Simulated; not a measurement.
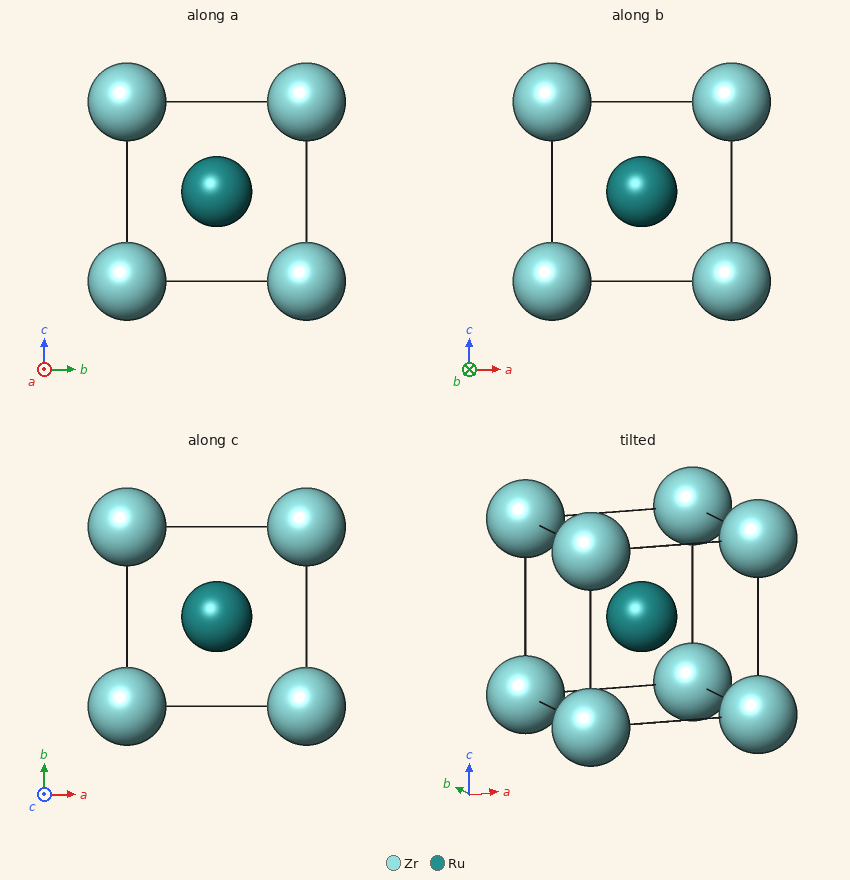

The figure gives a spheres-only picture of the atoms, viewed along the a axis, along the b axis, along the c axis and slightly off an axis. The lines enclose the conventional unit cell; boundary atoms appear with their images.

Lattice parameters: a = 3.3759 Å, b = 3.3759 Å, c = 3.3759 Å, α = 90.000°, β = 90.000°, γ = 90.000°.

> Record the structure as a CIF with its space group and independent sites.

```cif
data_structure
_symmetry_space_group_name_H-M 'P m -3 m'
_symmetry_Int_Tables_number 221
_cell_length_a 3.3759
_cell_length_b 3.3759
_cell_length_c 3.3759
_cell_angle_alpha 90.000
_cell_angle_beta 90.000
_cell_angle_gamma 90.000
_cell_volume 38.48
loop_
_atom_site_label
_atom_site_type_symbol
_atom_site_symmetry_multiplicity
_atom_site_Wyckoff_symbol
_atom_site_fract_x
_atom_site_fract_y
_atom_site_fract_z
_atom_site_occupancy
Zr1 Zr 1 a 0.0000 0.0000 0.0000 1
Ru1 Ru 1 b 0.5000 0.5000 0.5000 1
```

The structure was taken from a structure type known for this compound. The cell was then strained or its atoms displaced on purpose. It went into a calculation with the program.

At this level of theory the cell isn't at rest (stretched, at -14 GPa), so its distances can differ from those at equilibrium, the more so the softer the solid.

Timing: the PBE single point behind this (2 atoms in its input) took 1.1 s (wall time) on 2 threads of Arm Neoverse V1, with a peak memory of 0.33 GiB. Command: `dft run input.yaml --threads 2 --pin off --max-ram 2662MiB --backend cpu --events-out ev --progress --plain --runs-dir out`. The host was shared with other jobs. The program was a development build.
